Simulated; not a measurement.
**Band-structure calculation, with input and output: AlN**

AlN (2 atoms in the cell), computed with DFT, r2SCAN, plane waves, PAW, no spin polarisation.

The structure was built on a prototype by a generator. The geometry comes from this level: r2SCAN (a point of a series of strains). It belongs to a series of runs on one base structure; here: uniaxial_z strain -1.0%. Figures and captions count atoms from 1; the log counts them from 0 in places.

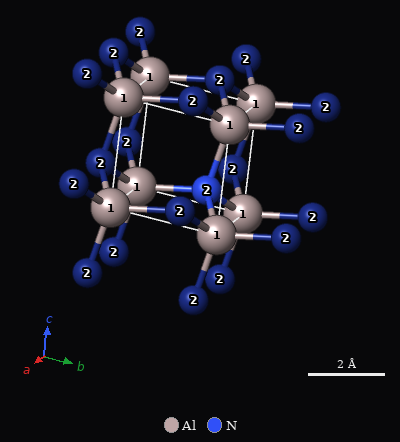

Figure 1. The input geometry (ball-and-stick view of the reduced cell, seen slightly off an axis; neighbours outside the cell are drawn fainter; atoms are numbered from 1 in the order of the input). Near neighbours in the crystal (not all of them lie inside the picture): Al has 4 N at 1.89 Å; N has 4 Al at 1.89 Å.

## Key numbers

| quantity | value |
| --- | --- |
| outcome | converged |
| space group (tolerance 0.01 Å) | I-4m2 (119) |
| electrons treated | 8 |
| free energy | −928.4352 eV |
| Fermi energy | 6.824 eV |
| gap on the k-point mesh | 3.89 eV |
| pressure | 2.15 GPa |
| largest force (length of the vector) | under 0.001 eV/Å |
| hardware | 2 threads of AMD EPYC (Zen 3), 1656 GiB of memory available, shared host |
| wall time | 2.3 s (CPU time 4 s) |
| peak memory | 0.49 GiB |

## Input file
```yaml
crystal:
  lattice:
    - [0.0, 2.1848764125, 2.1630276483]
    - [2.1848764125, 0.0, 2.1630276483]
    - [2.1848764125, 2.1848764125, 0.0]
  atoms:
    - { symbol: Al, position: [0.0, 0.0, 0.0] }
    - { symbol: "N", position: [0.25, 0.25, 0.25] }
kpoints:
  mp_grid: { grid: [10, 10, 10] }
  band_path:
    path:
      - [0.0, 0.0, 0.0]
      - [-0.5, -0.5, 0.0]
      - [-0.375, -0.375, 0.25]
      - [-0.375, 0.0, 0.375]
      - [0.0, 0.0, 0.5]
      - [-0.5, -0.25, 0.25]
    npoints: 1
hamiltonian:
  xc: r2scan
scf:
  occupations: { method: fixed }
  n_extra_bands: 4
output:
  forces: true
  stress: true
  eigenvalues: true
  write_density: true
  write_potential: true
  elf: true
  volumetric_format: npy
```

Command:
```bash
dft run input.yaml --threads 2 --pin off --max-ram 29491MiB --backend cpu --events-out ev --progress --plain --runs-dir out
```

## The program's output
```
scf.n_extra_bands = 4 over 4 filled bands (N_el = 8.0): the run solves 8 bands
Engine: dft, x86_64-unknown-linux-gnu
Pseudopotentials: kind: paw
Pseudopotential: Al, paw, valence charge 3, recommended cutoff 500 eV (meta_gga), Al.paw
Pseudopotential: N, paw, valence charge 5, recommended cutoff 500 eV (meta_gga), N.paw
Functional definition: r2SCAN
  parameter k0 = 0.174
  parameter k1 = 0.065
  parameter a1 = 4.9479
  exchange = r2scan_x(k0 = k0, k1 = k1, a1 = a1)
  correlation = r2scan_c
Crystal: 2 atoms, lattice volume = 20.651 Å³
Basis set: ecut = 500 eV, 531 PW (Γ), exchange–correlation on 96×96×96 points (64 copies of the dense FFT grid, shifted against one another)
Bands: 8, of which v1, the nominal top of the filled ones, is band 4 counted from 1 (3 counted from 0)
Symmetry: 8 space group operations
Space group: I-4m2 (ITA 119), of the structure as read, at distance tolerance 2.7e-5 Å
k-points: 102 of 1000 (time reversal used)
Non-local potential: Al, projectors of the file, l = 0: 2, l = 1: 2, l = 2: 1
Non-local potential: N, projectors of the file, l = 0: 2, l = 1: 2, l = 2: 1
PAW form: soft (Blöchl's): semilocal exchange-correlation on the pseudo side does not see the compensation charge
PAW frozen core: Al, regenerated for the run's functional (the file was generated under x = pbe(κ = 0.804, μ = 0.2195149727645171), c = pbe(β = 0.06672455060314922))
PAW frozen core: N, regenerated for the run's functional (the file was generated under x = pbe(κ = 0.804, μ = 0.2195149727645171), c = pbe(β = 0.06672455060314922))
PAW one-centre angular grid: Al, 302 points (default); XC on 160 Gauss nodes
PAW one-centre angular grid: N, 302 points (default); XC on 160 Gauss nodes
Initial density: superposition of atomic densities (neutral atoms: chi_scale 0, normalization atom), corrected by the library's trained network
Initial wavefunctions: pseudopotential atomic-orbital guess
Functional: x = r2scan, c = r2scan; τ floored in thin density (d = 2e-4 eV/Å³)
SCF iter   1: F=—  HF=-928.363690 eV  |F-HF|=—  |Δ(HF+E_count)|=         —  Δρ=6.95e-3  dr2=1.07e-2  dr2_τ=1.60e-1  ethr=1.77e-3  ⟨swp⟩=4.9  Hψ=5420  notcnv=0  defer=45
preconditioner: auto → none  [insulator: Δε(μ)=3.919 eV  Ē_g=16.662 eV  n_scr=0 (ndim 8)  ℏωp=23.1 eV  f_vac=0.000  ε∞_Penn≈2.9]
SCF iter   2: F=—  HF=-928.435397 eV  |F-HF|=—  |Δ(HF+E_count)|=   7.17e-2  Δρ=4.59e-3  dr2=1.92e-3  dr2_τ=1.96e-4  ethr=1.34e-4  ⟨swp⟩=2.4  Hψ=2285  notcnv=0  defer=199
SCF iter   3: F=—  HF=-928.435201 eV  |F-HF|=—  |Δ(HF+E_count)|=   1.96e-4  Δρ=1.02e-3  dr2=1.40e-4  dr2_τ=3.47e-5  ethr=2.40e-5  ⟨swp⟩=2.0  Hψ=1020  notcnv=0  defer=204
SCF iter   4: F=—  HF=-928.435180 eV  |F-HF|=—  |Δ(HF+E_count)|=   2.11e-5  Δρ=2.03e-4  dr2=9.16e-6  dr2_τ=5.17e-7  ethr=1.75e-6  ⟨swp⟩=2.9  Hψ=1401  notcnv=0  defer=204
SCF iter   5: F=—  HF=-928.435178 eV  |F-HF|=—  |Δ(HF+E_count)|=   1.91e-6  Δρ=5.15e-5  dr2=6.44e-7  dr2_τ=4.91e-8  ethr=1.14e-7  ⟨swp⟩=2.5  Hψ=1183  notcnv=0  defer=4
SCF iter   6: F=-928.435178 eV  HF=-928.435178 eV  |F-HF|=3.88e-8  |Δ(HF+E_count)|=   6.66e-9  Δρ=1.84e-5  dr2=8.27e-8  dr2_τ=1.35e-9  ethr=1.25e-9  ⟨swp⟩=9.0  Hψ=5753  notcnv=0
SCF 1 converged in 6 iterations: F = -928.435178 eV  dr2 = 8.27e-8
  greatest PAW one-centre occupation: 0.795 electrons in one spin orbital (limit 2), on the N atom at site 1 (counted from 0), in its partial waves of l = 0
NSCF: frozen V_eff on 6 k-points
SCF converged after 6 iterations
Free energy (F): -928.435178 eV
Harris-Foulkes:  -928.435178 eV  (|F-HF|=3.88e-8)
Internal energy: -928.435178 eV  (E = F + TS)
E sigma→0 (E₀):  -928.435178 eV
Fermi energy:    6.823780 eV
--- Per-component energies (eV) ---
  E_band       = 12.094324
  E_kinetic    = 160.918527
  E_local      = -222.646650  (includes V_loc(G=0)·N_el)
  E_nonlocal   = 54.414678
  E_hartree    = 77.954386
  E_xc         = -98.963685
  E_vxc        = -119.290767  (∫ρ·V_xc dr)
  E_paw        = -602.540071  (= ΣΔE_a)
  E_vpaw       = -23.601125  (= ΣTr[D̂ρ^β])
  E_aug_tail   = 0.000016  (compensation charges beyond the density's cutoff)
  E_vtau       = 6.395366  (kinetic-family band-sum trace: ∫τ·v_τ [+ j·A + Jᵃ·Aᵃ] dr)
  E_ewald      = -297.482705
  E_core_change = -0.089673  (= ΣΔE_core)
  E_smearing   = -0.000000  (= −TS)
  E_closure    = -0.000000  (closes the sum)
  Σ components = -928.435178   (vs F -928.435178, Δ=0.00e0)
--- Forces (eV/Å), atoms counted from 1 ---
  atom   1  Al     0.00000000     0.00000000     0.00000000
  atom   2  N     -0.00000000     0.00000000     0.00000000
  max |Σ_I F_I| component: 1.39e-16 eV/Å
--- Stress (GPa, compression-positive) ---
        1.680375      -0.000000       0.000000
       -0.000000       1.680375       0.000000
       -0.000000       0.000000       3.094534
  P = ⅓ Tr σ = 2.1518 GPa (21.518 kbar)
--- Band table (eV; the first three rows and the last of 102) ---
  k-point 0: bands = ["-8.9997", "6.7816", "6.7816", "6.8238", "11.7309", "20.4118", "20.4259", "20.4259"]
  k-point 1: bands = ["-8.8519", "5.9918", "6.7261", "6.7608", "12.3916", "20.0364", "20.5561", "20.5685"]
  k-point 2: bands = ["-8.4326", "4.3599", "6.5874", "6.6374", "13.5631", "19.2332", "20.3806", "20.5024"]
  k-point 101: bands = ["-6.3037", "1.8839", "4.9180", "4.9180", "10.7140", "16.2338", "22.2254", "23.7913"]
```

## File rho_z.tsv
```
# z_ang	rho[e/angstrom^3]
# format = dft-planar-average/11
# lattice	0.000000000	2.184876412	2.163027648
# lattice	2.184876412	0.000000000	2.163027648
# lattice	2.184876412	2.184876412	0.000000000
# sites	2
# site	13	0.000000000	0.000000000	0.000000000
# site	7	1.092438206	1.092438206	1.081513824
0.000000	3.459736e-1
0.128745	4.338573e-1
0.257490	5.320403e-1
0.386235	6.258830e-1
0.514980	6.973792e-1
0.643725	7.349089e-1
0.772470	7.374208e-1
0.901216	7.094971e-1
1.029961	6.545149e-1
1.158706	5.759909e-1
1.287451	4.838820e-1
1.416196	3.935899e-1
1.544941	3.170673e-1
1.673686	2.576417e-1
1.802431	2.133258e-1
1.931176	1.812209e-1
2.059921	1.586646e-1
2.188666	1.439438e-1
2.317411	1.370268e-1
2.446156	1.392600e-1
2.574902	1.525526e-1
2.703647	1.786060e-1
2.832392	2.187868e-1
2.961137	2.742350e-1
```

## File v_z.tsv
```
# z_ang	v_es[eV]	v_tot[eV]
# format = dft-planar-average/11
# xc	r2scan
# density_cutoff_ev	2000
# datasets	Al=:simpson_from_first_knot:soft:shift=0	N=:simpson_from_first_knot:soft:shift=0
# lattice	0.000000000	2.184876412	2.163027648
# lattice	2.184876412	0.000000000	2.163027648
# lattice	2.184876412	2.184876412	0.000000000
# sites	2
# site	13	0.000000000	0.000000000	0.000000000
# site	7	1.092438206	1.092438206	1.081513824
0.000000	2.181836e0	-1.029399e1
0.128745	1.078624e0	-1.201953e1
0.257490	-2.858481e-1	-1.387386e1
0.386235	-1.638839e0	-1.544379e1
0.514980	-2.649889e0	-1.641814e1
0.643725	-2.995502e0	-1.659538e1
0.772470	-2.477616e0	-1.583589e1
0.901216	-1.102067e0	-1.419809e1
1.029961	9.178774e-1	-1.187769e1
1.158706	3.235581e0	-9.145490e0
1.287451	5.491499e0	-6.297711e0
1.416196	7.405321e0	-3.679037e0
1.544941	8.754220e0	-1.630863e0
1.673686	9.362335e0	-3.566130e-1
1.802431	9.236561e0	1.641725e-2
1.931176	8.593131e0	-2.554191e-1
2.059921	7.587882e0	-7.467099e-1
2.188666	6.373574e0	-1.553253e0
2.317411	5.204629e0	-2.806448e0
2.446156	4.282317e0	-4.215427e0
2.574902	3.682318e0	-5.572556e0
2.703647	3.335617e0	-6.795675e0
2.832392	3.132885e0	-7.824423e0
2.961137	2.849349e0	-8.901075e0
```

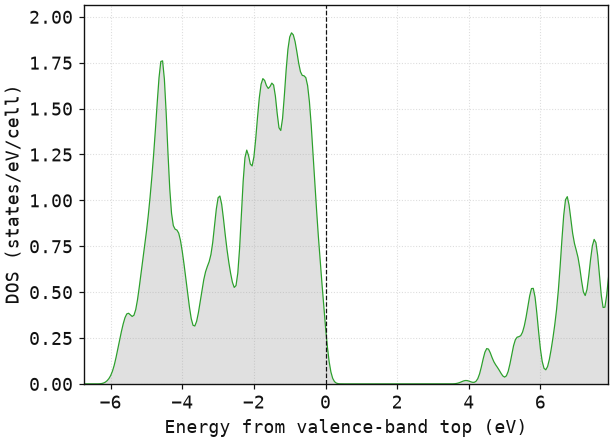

Figure 2. Density of states (the curve is built from the levels of the k mesh with Gaussians 0.3 eV wide, which also blur the band edges), with energies from the valence-band top. There is a gap of 3.89 eV on the k-point mesh. Small ripples come from the finite k-point mesh.

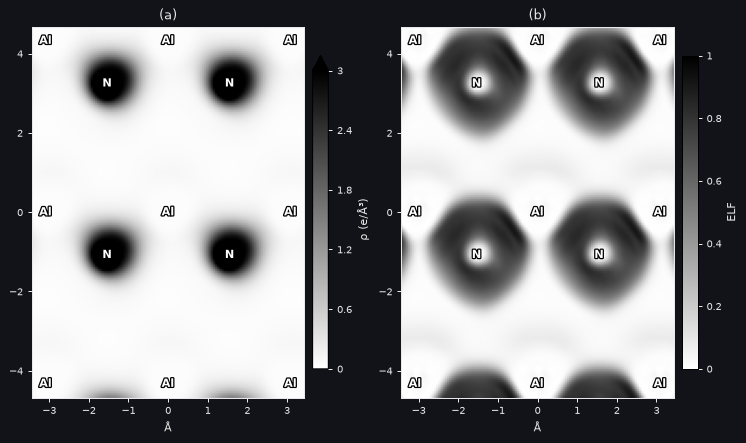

Figure 3. (a) valence pseudo-density; (b) ELF on the (010) plane of the conventional cell. The section cuts through Al and N sites. Al–N (1.89 Å): the density is about 0.7 e/Å³ at the midpoint; the ELF is about 0.85 at the midpoint. Away from the nuclei the density in this plane falls to 0.05 e/Å³ at its lowest. Core electrons are frozen (PAW), so the fields are smoothed inside the atomic spheres.

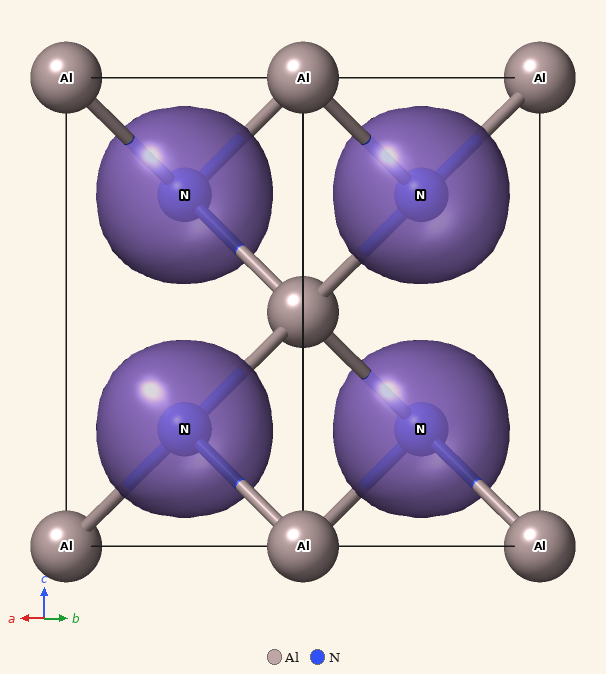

Figure 4. Isosurface of the valence pseudo-density at 0.8 e/Å³ (purple), seen along [110]. Sticks mark near contacts. The outline is the cell set on symmetry axes. At this value the density breaks into separate islands; it holds about 50 % of the electrons treated as valence. It is pinched off along the Al–N (1.89 Å) contacts. On the grid the lowest density along these lines, outside the cores, is 0.57 e/Å³ (Al–N, 1.89 Å).
